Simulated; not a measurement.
A periodic structure is given below.

```
Yb As
1.0
     5.79143    0.00000    0.00000
     0.00000    5.79143    0.00000
     0.00000    0.00000    5.79143
Yb As
4 4
Direct
  0.50000 0.00000 0.00000
  0.50000 0.50000 0.50000
  0.00000 0.00000 0.50000
  0.00000 0.50000 0.00000
  0.00000 0.00000 0.00000
  0.00000 0.50000 0.50000
  0.50000 0.00000 0.50000
  0.50000 0.50000 0.00000
```

What does this file describe?

Answer. This is YbAs. Space group Fm-3m (No. 225), lattice face-centred cubic. In terms of structure types, this is rock salt (NaCl type). Atoms per cell: 8 (4 Yb, 4 As). The neighbours of Yb are six As in an octahedral arrangement at 2.90 Å. Each As atom has six Yb in an octahedral arrangement at 2.90 Å around it. The bonds build a three-dimensional framework.

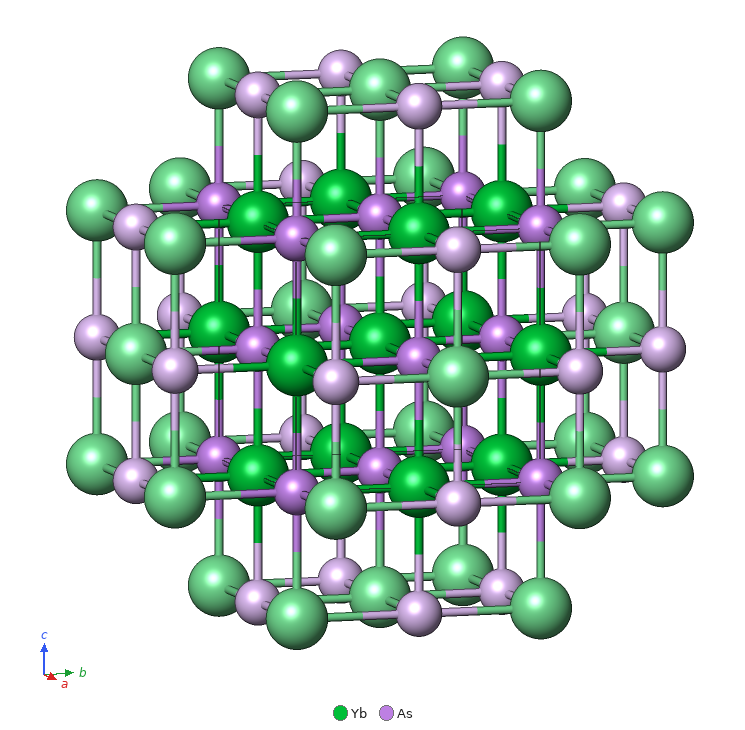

The crystal in a ball-and-stick representation, seen slightly off an axis. One conventional unit cell is outlined, and atoms on its boundary appear in each equivalent place. Periodic images bonded to atoms of the box are shown as well, in fainter colours.

Origin of the cell: a structure type known for this compound. Earlier steps of the study, as a rule a relaxation of our own, may have changed the cell and positions, so they can lie some per cent off the listed ones. It went into a calculation with the program.

The PBE single point with spin-orbit coupling behind this (2 atoms in its input) took 2.5 s on 4 threads of Intel Xeon 6975P-C (Granite Rapids), with a peak memory of 0.69 GiB. Command: `dft run input.yaml --threads 4 --pin off --max-ram 9216MiB --backend cpu --events-out ev --progress --plain --runs-dir out`. The host was shared, so the time is rough. The program was a development build.
